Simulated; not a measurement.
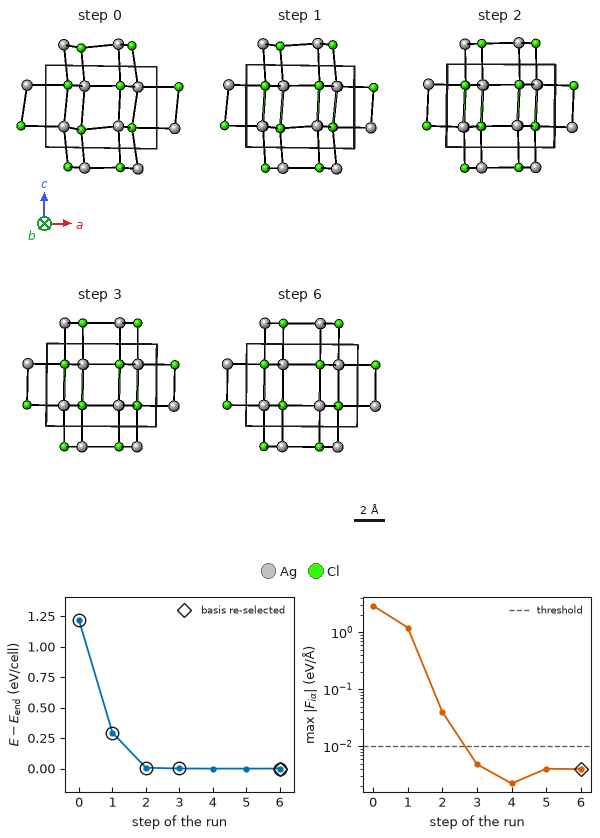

Frames of a relaxation of solid AgCl (built on the h-MgO (five-fold) type), marked on the history of the run. The picture is a ball-and-stick view of the cell of the calculation, seen along the b axis.

Case: shaken.

Method: DFT, PBEsol, plane waves, PAW. Set-up: plane-wave cutoff 420 eV; k-point mesh 4 × 4 × 4; occupations fermi dirac; smearing width 0.05 eV; no spin polarisation; cell and atoms relaxed; force threshold 0.01 eV/Å; at most 120 steps.

What happens along the run?

Answer. A Cl atom moves most relative to the cell: 0.40 Å along [1 1 0]. Largest moves by element: Cl 0.40 Å, Ag 0.21 Å. The drawn cell changes as follows: a 8.914 → 8.855 Å (−0.7 %), b 4.544 → 4.438 Å (−2.3 %), c 5.635 → 5.657 Å (+0.4 %), β 90.8° → 89.9°, γ 121.1° → 120.1°; the volume changes by −1.6 %. Near-neighbour distances that change, for instance: Ag–Cl 3.000 → 2.559 Å, Ag–Cl 2.974 → 2.559 Å, Ag–Cl 2.952 → 2.557 Å, Ag–Cl 2.170 → 2.558 Å. Bond angles that change, for instance: Ag–Cl–Ag 161.2° → 179.9°, Cl–Ag–Cl 161.2° → 179.9°, Cl–Ag–Cl 103.4° → 120.1°. The space group (tolerance 0.01 Å) goes from P1 (No. 1) to P2_1/c (No. 14). Over 5 accepted moves (6 points after the start) the energy falls by 1.215 eV per cell of the calculation. Largest force component: 2.9 eV/Å at the start, 0.004 eV/Å at the end. Pressure: 3.10 GPa at the start and 0.00 GPa at the end. At 1 point the geometry stayed and the basis and grid were re-selected for the new cell (energy shift of 0.5 meV per cell of the calculation at most each time). Cost: 2.4 min on 2 threads of Intel(R) Xeon(R) Platinum 8259CL CPU @ 2.50GHz (Skylake/Cascade Lake) (shared host), peak memory 0.76 GiB. Energy changes below include the shifts from bases selected anew. From step 0 to 1: Cl atoms move most (0.19 Å), volume −2.3 %, energy −0.921 eV per cell of the calculation. From step 1 to 2: a Cl atom moves most (0.18 Å), volume +0.8 %, energy −0.288 eV per cell of the calculation. From step 2 to 3: a Cl atom moves most (0.05 Å), volume −0.1 %, energy −5.9 meV per cell of the calculation. From step 3 to 6: a Cl atom moves most (0.03 Å), energy −0.6 meV per cell of the calculation.

```
step  E − E(0), meV/atom  largest force component, eV/Å  pressure, GPa  volume, Å³/atom                      note
   0                0.00                         2.9475           3.10           24.431                          
   1             -115.16                         1.2171           1.23           23.876                          
   2             -151.13                         0.0402          -0.05           24.056                          
   3             -151.86                         0.0048           0.05           24.024                          
   4             -151.99                         0.0022          -0.02           24.053                          
   5             -152.00                         0.0040          -0.01           24.045                          
   6             -151.94                         0.0040           0.00           24.045  same geometry, new basis
```
